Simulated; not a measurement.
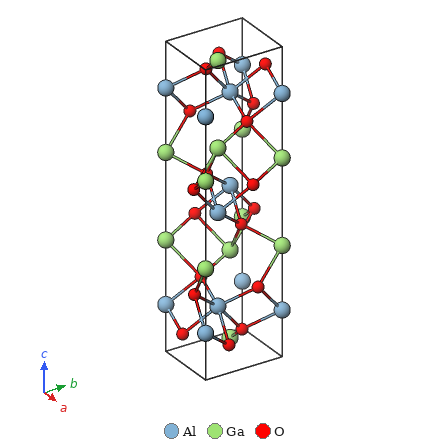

System: AlGaO₃, space group R-3 (No. 148) (cell built by us, not taken from a database). The picture shows the conventional cell.

Input of the run:
```
crystal:
  lattice:
    - [2.4418465685, 1.4098007737, 4.4175846564]
    - [-2.4418465685, 1.4098007737, 4.4175846564]
    - [0.0, -2.8196015473, 4.4175846564]
  atoms:
    - { symbol: Al, position: [0.8491541638, 0.8491541638, 0.8491541638] }
    - { symbol: Ga, position: [0.6411921082, 0.6411921082, 0.6411921082] }
    - { symbol: Ga, position: [0.3588078918, 0.3588078918, 0.3588078918] }
    - { symbol: Al, position: [0.1508458362, 0.1508458362, 0.1508458362] }
    - { symbol: O, position: [0.7629578128, 0.4431805551, 0.0521187407] }
    - { symbol: O, position: [0.9478812593, 0.2370421872, 0.5568194449] }
    - { symbol: O, position: [0.0521187407, 0.7629578128, 0.4431805551] }
    - { symbol: O, position: [0.4431805551, 0.0521187407, 0.7629578128] }
    - { symbol: O, position: [0.5568194449, 0.9478812593, 0.2370421872] }
    - { symbol: O, position: [0.2370421872, 0.5568194449, 0.9478812593] }
kpoints:
  mp_grid: { grid: [6, 6, 6] }
hamiltonian:
  xc: pbesol
scf:
  occupations: { method: fixed }
phonons:
  method: dfpt
  dielectric: true
  qpoints: [[0, 0, 0]]
  rigid_motions: translations
```

Launched with:
```bash
dft run input.yaml --threads 4 --pin off --max-ram 6451MiB --backend cpu --events-out ev --progress --plain --runs-dir out
```

Computed with an electronic-structure code: perturbation theory at the zone centre of a relaxed insulator, optical modes (intensities summed over a level), dielectric tensors and Born charges, a negative frequency is imaginary, spin-unpolarised plane waves. Level: PBEsol.

periodic directions 3; potentials PAW; wave cutoff 420 eV; k mesh 6×6×6.

Describe the result: the infrared spectrum of the zone-centre phonons.

The strongest infrared line is at 514.6 cm⁻¹, followed by 288.7 (38 % of it), 553.5 (31 % of it) and 397.2 (26 % of it).

| frequency (cm⁻¹) | degeneracy | infrared ((debye/Å)²/amu) |
| --- | --- | --- |
| 177.4 | 1 | 0 |
| 255.6 | 2 | 0 |
| 267.0 | 2 | 11.7 |
| 288.7 | 1 | 32 |
| 335.5 | 2 | 0 |
| 346.2 | 1 | 0 |
| 397.2 | 2 | 22.1 |
| 412.0 | 2 | 0 |
| 484.5 | 1 | 0 |
| 486.9 | 1 | 3.95 |
| 497.7 | 2 | 0 |
| 514.6 | 2 | 84.9 |
| 553.5 | 1 | 25.9 |
| 580.2 | 2 | 3.41 |
| 586.1 | 1 | 0 |
| 630.2 | 1 | 0.004 |
| 696.8 | 2 | 0 |
| 702.8 | 1 | 0 |

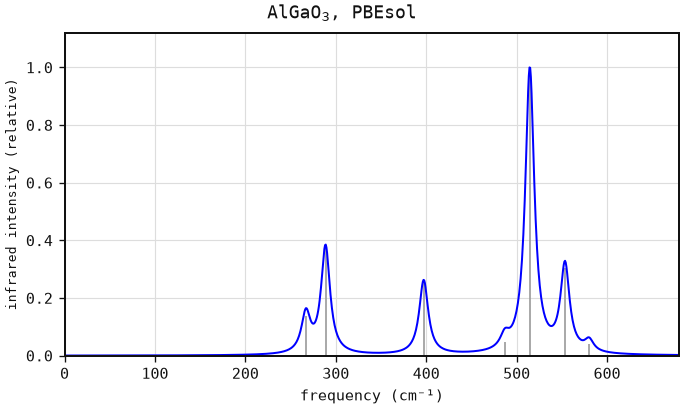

Lines are broadened by Lorentzians of 12 cm⁻¹ full width; the spectrum is scaled to its strongest line. These are zero-field (TO) frequencies; inactive modes don't show.

Timing: the PBEsol phonon run behind this took 3.5 min on 4 threads of Arm Neoverse V1, with a peak memory of 2.1 GiB. The host was shared, and the program was a development build.
